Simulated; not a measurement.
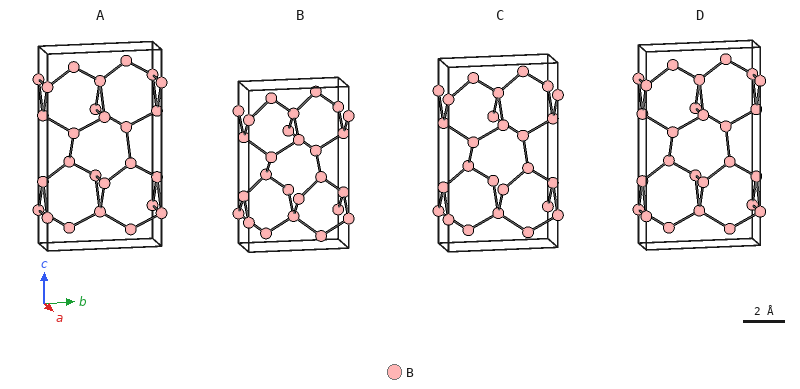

4 geometries from one relaxation of crystalline B (a generated structure, set up in Fddd) (coarse preliminary run), in shuffled order. A ball-and-stick model of the conventional cell (4 times the calculation's cell), seen slightly off an axis. Lengths and directions refer to the drawn axes.

These are results of DFT PBE, scalar-relativistic, plane waves, PAW, not measurements. (plane-wave cutoff 420 eV; k-point mesh 8 × 8 × 8; occupations gaussian; smearing width 0.1 eV; no spin polarisation; cell and atoms relaxed; force threshold 0.04 eV/Å; at most 70 steps)

Q: Order the frames from highest to lowest energy.

A: B, C, A, D. They are steps 0, 3, 5, 15, at +3.339 eV per cell of the calculation, +1.920 eV per cell of the calculation, +0.885 eV per cell of the calculation relative to the last. The largest moves relative to the cell, 0.13 Å, are those of B atoms. The drawn cell changes as follows: a 2.462 → 1.852 Å (−24.7 %), b 5.100 → 5.825 Å (+14.2 %), c 8.225 → 10.080 Å (+22.5 %); the volume changes by +5.3 %. Among the contacts that change: B–B 2.462 → 1.852 Å, B–B 1.656 → 1.867 Å, B–B 1.704 → 1.773 Å. Bond angles that change, for instance: B–B–B 96.0° → 59.5°, B–B–B 96.0° → 108.1°, B–B–B 112.3° → 119.1°. The space group stays Fddd (No. 70). Over 12 accepted moves (15 points after the start) the energy falls by 3.339 eV per cell of the calculation. Largest force component: 1.3 eV/Å at the start, 0.00045 eV/Å at the end. Pressure: 47.94 GPa at the start and 0.00 GPa at the end. The line search rejected the trial step at point 8 of the run, counted from 0. At 2 points the geometry stayed and the basis and grid were re-selected for the new cell (energy shift of 78.1 meV per cell of the calculation at most each time). The run took 48 s on 1 thread of Intel(R) Xeon(R) Processor (shared host), peak memory 0.36 GiB.
